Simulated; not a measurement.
**Band-structure calculation, with input and output: CaSe (part 2 of 2)**

Continued. System: CaSe (2 atoms in the cell). Method: DFT, HSE06, plane waves, PAW, no spin polarisation; cutoff 420 eV, 4×4×4 k-mesh, fixed occupations. The structure was built on a prototype by a generator. The geometry comes from this level: r2SCAN (a point of a series of strains). It belongs to a series of runs on one base structure; here: hydrostatic strain -1.5%.

Geometry of the input (Å; fractional positions):
```
0.0000  3.2304  3.2304
3.2304  0.0000  3.2304
3.2304  3.2304  0.0000
Ca 0.0000  0.0000  0.0000
Se 0.2500  0.2500  0.2500
```

File bands.tsv
```
# k_distance	band_0	band_1	band_2	band_3	band_4	band_5	band_6	band_7	band_8	band_9	band_10	band_11	band_12	band_13	band_14	band_15	band_16
# fermi_ev = 2.803396
# lock_threshold_ev = 1e-6
# [0, 0, 0] at k_distance = 0.000000
# [-0.5, -0.5, 0] at k_distance = 0.972519
# [-0.375, -0.375, 0.25] at k_distance = 1.316356
# [-0.375, 0, 0.375] at k_distance = 1.911899
# [0, 0, 0.5] at k_distance = 2.507443
# [-0.5, -0.25, 0.25] at k_distance = 3.195117
# [0, 0.291667, -0.291667] at k_distance = 4.906646
# levels_relative_to = fermi_ev
# free_energy_ev = -7291.964387
# largest_residual_norms_ev = 3.992e-5 5.156e-5 4.012e-5 6.656e-5 3.100e-5 9.754e-5 2.623e-4 2.627e-4 2.629e-4 1.979e-4 9.907e-4 9.486e-4 9.488e-4 9.108e-4 1.058e-3 1.060e-3 1.355e-3
0.000000	-48.209666	-48.209666	-48.209666	-48.206239	-48.206239	-41.885115	-21.431936	-21.431936	-21.431936	-11.347408	-0.102125	-0.102125	-0.102125	4.246726	6.942672	6.942672	9.176253
0.972519	-48.209780	-48.209647	-48.209647	-48.206234	-48.206194	-41.881181	-21.503064	-21.453495	-21.453495	-10.896441	-1.427830	-0.063922	-0.063922	4.506183	6.277981	7.804877	7.804877
1.316356	-48.209784	-48.209653	-48.209635	-48.206229	-48.206204	-41.881264	-21.497009	-21.461408	-21.449451	-10.906193	-1.109283	-0.558164	-0.033270	4.890879	6.433244	7.148519	8.358200
1.911899	-48.209784	-48.209653	-48.209635	-48.206229	-48.206204	-41.881264	-21.497009	-21.461408	-21.449451	-10.906193	-1.109283	-0.558164	-0.033270	4.890879	6.433244	7.148519	8.358200
2.507443	-48.209725	-48.209661	-48.209661	-48.206224	-48.206224	-41.882160	-21.500332	-21.440896	-21.440896	-11.006464	-1.405724	-0.017204	-0.017204	6.346207	6.989070	6.989070	7.148539
3.195117	-48.209791	-48.209648	-48.209638	-48.206230	-48.206207	-41.881181	-21.495589	-21.461041	-21.453699	-10.896858	-0.838420	-0.789727	-0.136527	4.840673	6.371289	7.592650	7.879276
4.906646	-48.209767	-48.209660	-48.209636	-48.206227	-48.206217	-41.881720	-21.491338	-21.459703	-21.443849	-10.958121	-0.959971	-0.680893	-0.004102	5.549591	6.638746	6.702068	8.448529
```

File rho_z.tsv
```
# z_ang	rho[e/angstrom^3]
# format = dft-planar-average/11
# lattice	0.000000000	3.230367951	3.230367951
# lattice	3.230367951	0.000000000	3.230367951
# lattice	3.230367951	3.230367951	0.000000000
# sites	2
# site	20	0.000000000	0.000000000	0.000000000
# site	34	1.615183975	1.615183975	1.615183975
0.000000	5.543321e-1
0.142763	5.657185e-1
0.285527	5.582861e-1
0.428290	5.528952e-1
0.571054	5.834664e-1
0.713817	6.882633e-1
0.856581	8.732523e-1
0.999344	1.066387e0
1.142108	1.139575e0
1.284871	1.022467e0
1.427634	7.768045e-1
1.570398	5.260642e-1
1.713161	3.445797e-1
1.855925	2.356722e-1
1.998688	1.738476e-1
2.141452	1.365177e-1
2.284215	1.099849e-1
2.426979	8.832353e-2
2.569742	7.096113e-2
2.712505	5.772176e-2
2.855269	4.795650e-2
2.998032	4.180989e-2
3.140796	3.960913e-2
3.283559	4.277779e-2
3.426323	5.437719e-2
3.569086	7.903770e-2
3.711850	1.224400e-1
3.854613	1.876180e-1
3.997376	2.715482e-1
4.140140	3.638074e-1
4.282903	4.492941e-1
4.425667	5.152332e-1
```

File v_z.tsv
```
# z_ang	v_es[eV]	v_tot[eV]
# format = dft-planar-average/11
# xc	hse06
# density_cutoff_ev	1680
# datasets	Ca=:simpson_from_first_knot:soft:fock:shift=0	Se=:simpson_from_first_knot:soft:fock:shift=0
# lattice	0.000000000	3.230367951	3.230367951
# lattice	3.230367951	0.000000000	3.230367951
# lattice	3.230367951	3.230367951	0.000000000
# sites	2
# site	20	0.000000000	0.000000000	0.000000000
# site	34	1.615183975	1.615183975	1.615183975
0.000000	-1.234746e0	-9.357519e0
0.142763	-1.700525e0	-1.005649e1
0.285527	-1.824890e0	-1.030807e1
0.428290	-1.486833e0	-1.002063e1
0.571054	-7.506409e-1	-9.265551e0
0.713817	1.937702e-1	-8.252872e0
0.856581	1.160111e0	-7.166904e0
0.999344	2.029421e0	-6.115833e0
1.142108	2.752214e0	-5.186487e0
1.284871	3.331413e0	-4.376532e0
1.427634	3.823934e0	-3.618344e0
1.570398	4.288496e0	-2.858019e0
1.713161	4.771134e0	-2.055321e0
1.855925	5.339044e0	-1.178899e0
1.998688	6.051782e0	-1.672602e-1
2.141452	6.867762e0	9.457840e-1
2.284215	7.597799e0	1.961796e0
2.426979	8.047411e0	2.697269e0
2.569742	8.212076e0	3.117035e0
2.712505	8.188976e0	3.333945e0
2.855269	8.022777e0	3.388513e0
2.998032	7.738340e0	3.210930e0
3.140796	7.349572e0	2.900217e0
3.283559	6.861505e0	2.502040e0
3.426323	6.244955e0	1.782103e0
3.569086	5.460795e0	6.774826e-1
3.711850	4.506795e0	-7.159178e-1
3.854613	3.417245e0	-2.351534e0
3.997376	2.266707e0	-4.073692e0
4.140140	1.157842e0	-5.725085e0
4.282903	1.863898e-1	-7.196717e0
4.425667	-5.983674e-1	-8.393350e0
```

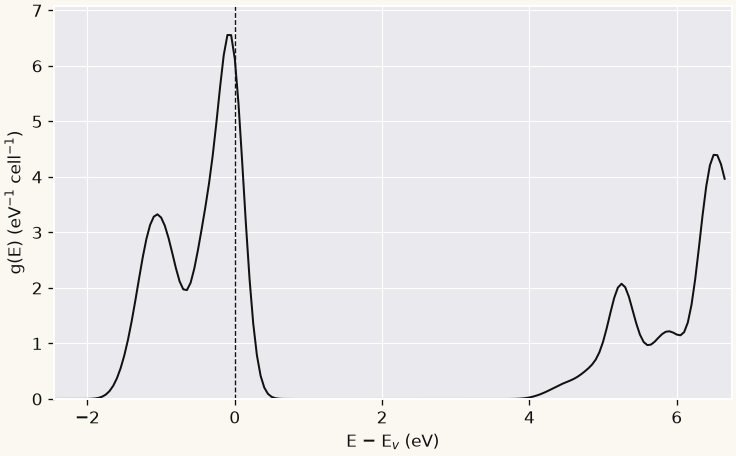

**Figure 1.** Density of states (the curve is built from the levels of the k mesh with Gaussians 0.4 eV wide, which also blur the band edges), with energies from the valence-band top. There is a gap of 4.25 eV on the k-point mesh. Small ripples come from the finite k-point mesh.

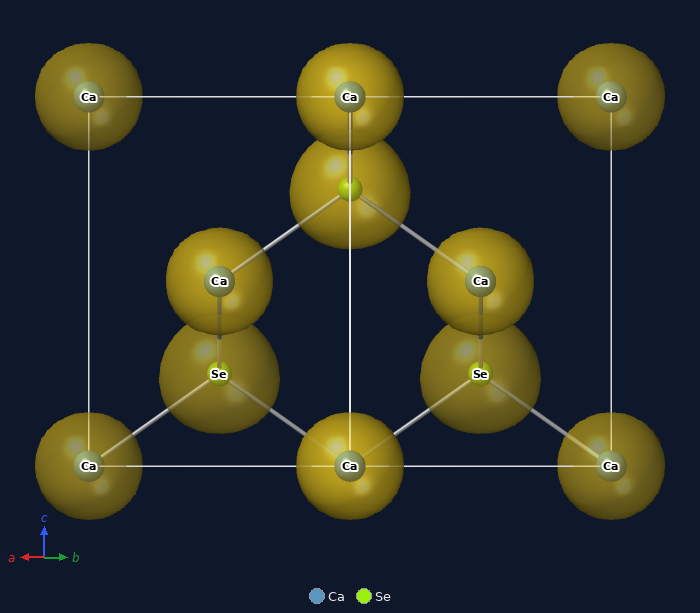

**Figure 2.** Isosurface of the valence charge density (pseudo) at 0.5 e/Å³ (yellow), seen along [110]. Sticks mark near contacts. The outline is the cell set on symmetry axes. At this value the density breaks into separate islands; it holds about 80 % of the electrons treated as valence (semicore included). It is pinched off along the Ca–Se (2.80 Å) contacts. On the grid the lowest density along these lines, outside the cores, is 0.22 e/Å³ (Ca–Se, 2.80 Å). The fields are those of the smooth PAW valence density.

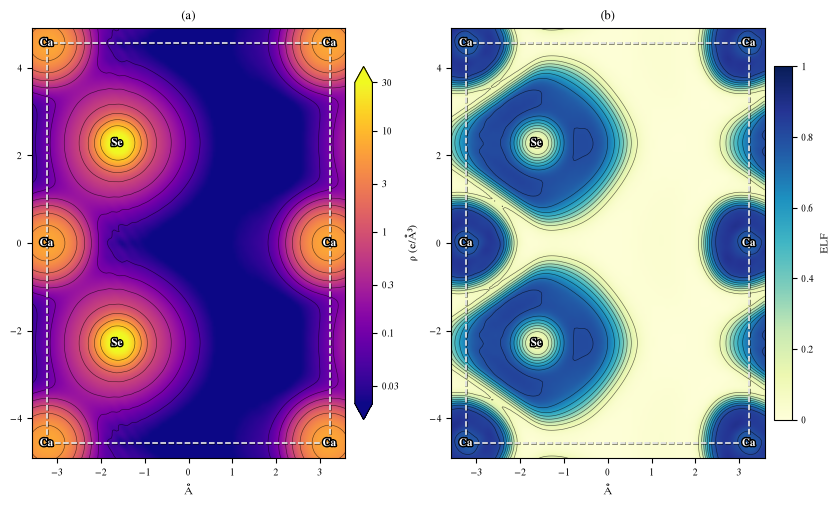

**Figure 3.** (a) valence charge density (pseudo); (b) ELF on the (011) plane of the conventional cell. Ca–Se (2.80 Å): the density is about 0.26 e/Å³ at the midpoint, with its minimum of 0.22 e/Å³ about 1.3 Å from Ca; the ELF is about 0.40 at the midpoint, which marks a closed-shell, largely ionic contact. Away from the nuclei the density in this plane falls to 0.006 e/Å³ at its lowest. The strong features right at Ca lie inside the PAW spheres (semicore, d or f shells) and say nothing about bonding.

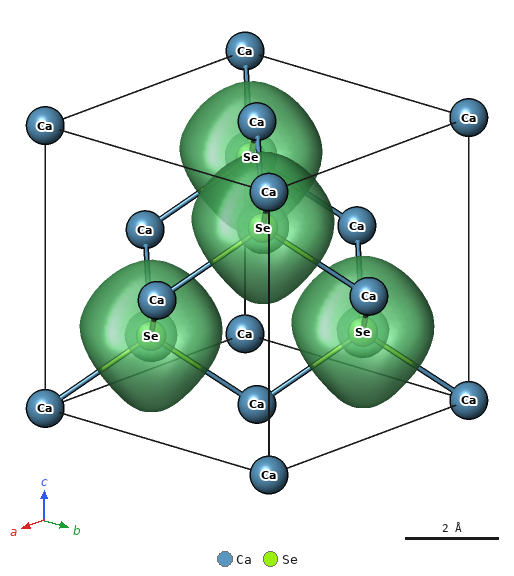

**Figure 4.** Isosurface of the electron localisation function at 0.65 (green), seen at an oblique angle. Core shells and regions of very low density are left out. Sticks mark near contacts. The outline is the cell set on symmetry axes. Values along some short contacts: Ca–Se (2.80 Å): the ELF is about 0.40 at the midpoint, which marks ionic bonding with no shared pair.

Key numbers

```csv
quantity,value
outcome,converged
space group (tolerance 0.01 Å),F-43m (216)
electrons treated,26
free energy,−7291.9644 eV
Fermi energy,2.803 eV
gap on the k-point mesh,4.25 eV
pressure,2.04 GPa
largest force (length of the vector),under 0.001 eV/Å
wall time,14 s (CPU time 50 s)
peak memory,0.77 GiB
```

Remarks

The program warns: the exchange loop's threshold is looser than advised for the stress; the SCF threshold is looser than advised for the printed stress.

Hardware used: 4 threads of Arm Neoverse V1. The host was shared, and the program was a development build.
